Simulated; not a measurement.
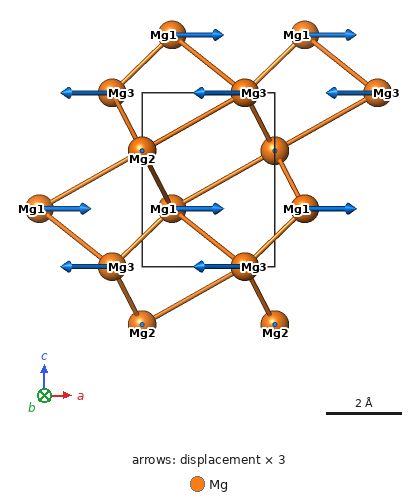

A relaxation of crystalline Mg (built on the trigonal selenium_152 type) (coarse preliminary run). The starting structure is drawn; blue arrows show the displacements (the part carried along by the change of the cell is left out), 3 times their true length.

A ball-and-stick model of the cell of the calculation, seen along the b axis.

Case: trigonal selenium type (P3_121, No. 152).

These are results of an electronic-structure code, DFT r2SCAN, scalar-relativistic, plane waves, PAW, not measurements. Set-up: plane-wave cutoff 500 eV; k-point mesh 6 × 6 × 4; occupations gaussian; smearing width 0.1 eV; no spin polarisation; cell and atoms relaxed; force threshold 0.04 eV/Å; at most 70 steps.

What happened in the run?

After 10 accepted moves (11 points after the start) the energy has fallen by 1449 meV per atom. Largest force component: 4.9 eV/Å at the start, 0.0004 eV/Å at the end. The pressure goes from 15.43 to 0.03 GPa. At 1 point the geometry stayed and the basis and grid were re-selected for the new cell (energy shift of 1.3 meV per atom at most each time). The largest moves relative to the cell, 0.54 Å, are those of Mg1, Mg2 and Mg3. Mg1 goes along +a. Cell: a = b 4.117 → 5.007 Å (+21.6 %), c 4.670 → 3.115 Å (−33.3 %). Volume −1.4 %. Some distances before and after: Mg1–Mg1 4.670 → 3.115 Å, Mg1–Mg2 2.238 → 3.071 Å, Mg1–Mg2 (another image) 3.239 → 3.071 Å. Bond angles that change, for instance: Mg2–Mg1–Mg3 103.1° → 70.8°, Mg2–Mg1–Mg2 78.9° → 109.2°, Mg2–Mg1–Mg3 99.0° → 70.8°. The space group (tolerance 0.01 Å) goes from P3_121 (No. 152) to R-3m (No. 166).

Run time: the r2SCAN cell relaxation behind this (3 atoms in its input) needed 46 s (wall time) on one thread (processor not recorded). The program was a development build.
